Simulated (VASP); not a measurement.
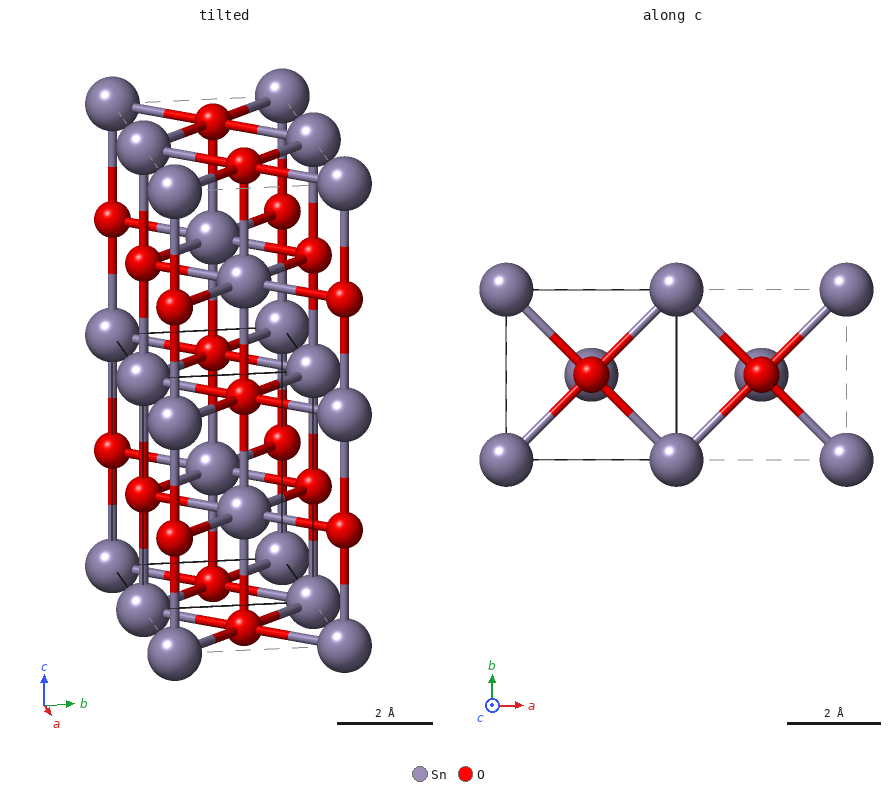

The image is a ball-and-stick drawing of a crystal, viewed slightly off an axis and along the c axis. 2×1×2 cells are drawn; the solid outline is the conventional unit cell.

SnO, space group I4/mmm (No. 139), a = 3.66 Å, b = 3.66 Å, c = 5.07 Å, α = 90.00°, β = 90.00°, γ = 90.00°.

Setup: VASP 6.6.1, DFT, r2SCAN, plane waves, PAW; a kinetic-energy cutoff of 520 eV, k-points about 0.26 Å⁻¹ apart, Fermi-Dirac smearing of 0.02 eV.

What is the band gap, if any?

A semiconductor at this level, with a gap of 0.11 eV, indirect; the smallest direct gap is 0.13 eV.

What pressure does the calculation give for this cell?

The computed pressure is -3.7 GPa (stretched: it would shrink).

The structure was taken from a structure type filled with these elements by a generator (whether the compound takes this form wasn't checked). The cell was then strained or its atoms displaced on purpose. VASP was used for an electronic-structure calculation on it.

Run time: the r2SCAN single point behind this (2 atoms in its input) needed 2.4 min of wall time on one MPI rank of Intel Xeon Platinum 8488C. The command was `mpirun -np 1 vasp_std`. The host was shared with other jobs, which can slow a run.
